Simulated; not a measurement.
System: Li (space group P6/mmm).

Method: plane-wave DFT, scalar-relativistic PAW made under PBE with cores redone for the functional, no dispersion; the given relaxed cell is scaled uniformly, energy at zero smearing counts from the unscaled cell, pressure at the given Fermi-Dirac smearing is positive in compression. All runs: no spin polarisation.

smearing width 0.1 eV; k mesh 8×8×12.

Settings that differ: r2SCAN: wave cutoff 500 eV; PBE: wave cutoff 420 eV; V(given) differs: r2SCAN 21.03 Å³/atom, PBE 20.25 Å³/atom.

Predict the pressure against V/V(given), with one curve for each functional. The cases: r2SCAN; PBE.

The fitted equilibrium volumes, smallest first, are PBE 20.26, r2SCAN 21.02 Å³/atom. The fitted bulk moduli, smallest first, are r2SCAN 12.9, PBE 13.7 GPa. For r2SCAN, the pressure falls from 2.05 GPa at V/V(given) 0.88 to −1.20 GPa at 1.12, and changes sign near 1.00. For PBE, the pressure falls from 2.21 GPa at V/V(given) 0.88 to −1.26 GPa at 1.12, and changes sign near 1.00.

r2SCAN:
| V/V(given) | pressure (GPa) |
| --- | --- |
| 0.88 | 2.05 |
| 0.92 | 1.25 |
| 0.96 | 0.58 |
| 1.00 | 0.01 |
| 1.04 | −0.46 |
| 1.08 | −0.86 |
| 1.12 | −1.20 |

PBE:
| V/V(given) | pressure (GPa) |
| --- | --- |
| 0.88 | 2.21 |
| 0.92 | 1.35 |
| 0.96 | 0.63 |
| 1.00 | 0.03 |
| 1.04 | −0.47 |
| 1.08 | −0.90 |
| 1.12 | −1.26 |

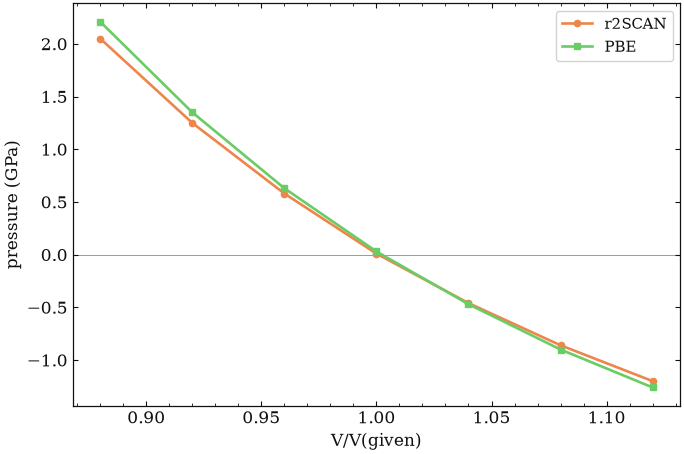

Wall times with 3 atoms in the input: PBE equation of state (7 runs), 3.9 to 6.4 s each; r2SCAN equation of state (7 runs), 5.5 to 11 s each. They ran on one thread of Intel Xeon Platinum 8259CL (Skylake/Cascade Lake). Each time covers all that its run computed. The hosts were shared, so the times are rough. The program was a development build.
